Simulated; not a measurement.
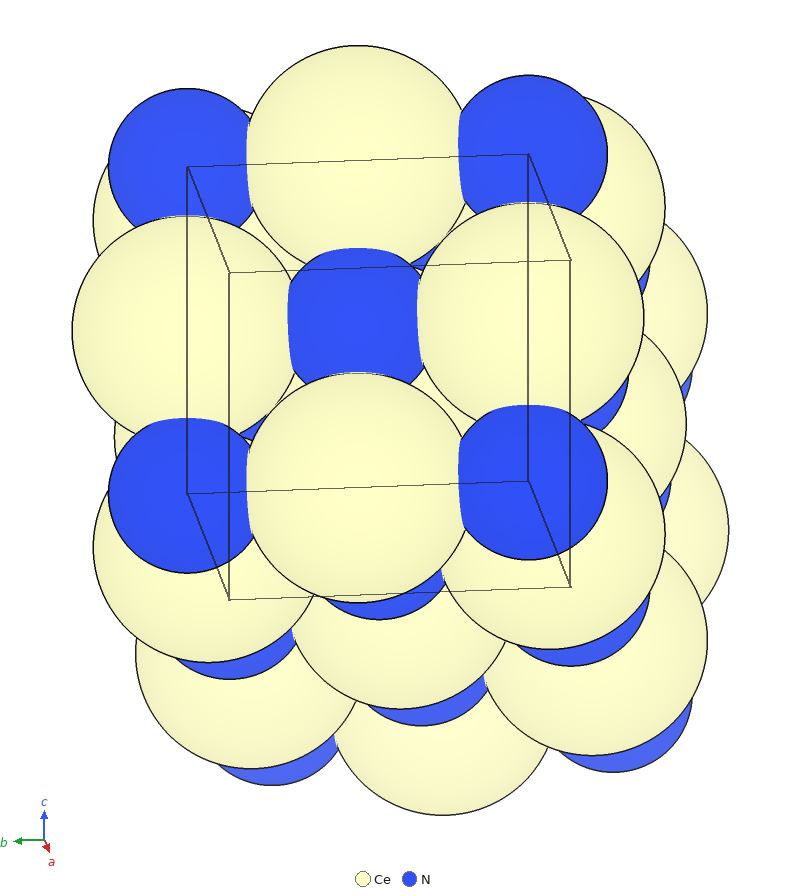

We look at a space-filling model of the crystal from a general direction. One conventional unit cell is drawn solid; the view covers 2×1×1 cells. Cell: a = 5.011 Å, b = 5.011 Å, c = 5.011 Å, α = 90.00°, β = 90.00°, γ = 90.00°.

- The structure is one of CeN.
- It takes space group Fm-3m (No. 225) on a face-centred cubic lattice.
- The prototype is rock salt (NaCl type).
- There are 8 atoms in the cell: 4 Ce, 4 N.
- Ce is linked to six N in an octahedral arrangement at about 2.5 Å. About every N there are six Ce in an octahedral arrangement at about 2.5 Å.

Provenance: a structure type known for this compound. Earlier steps of the study, as a rule a relaxation of our own, may have changed the cell and positions, so they can lie some per cent off the listed ones. An electronic-structure calculation with the program was run on it.

At this level of theory the run's own cell isn't at rest (compressed, at 24 GPa), so its distances can differ from those at equilibrium, the more so the softer the solid.

Run time: the PBE+U single point behind this (2 atoms in its input) needed 4.3 s on 4 threads of Arm Neoverse V1, with a peak memory of 0.5 GiB. Command: `dft run input.yaml --threads 4 --pin off --max-ram 9216MiB --backend cpu --events-out ev --progress --plain --runs-dir out`. The host was shared, and the program was a development build.
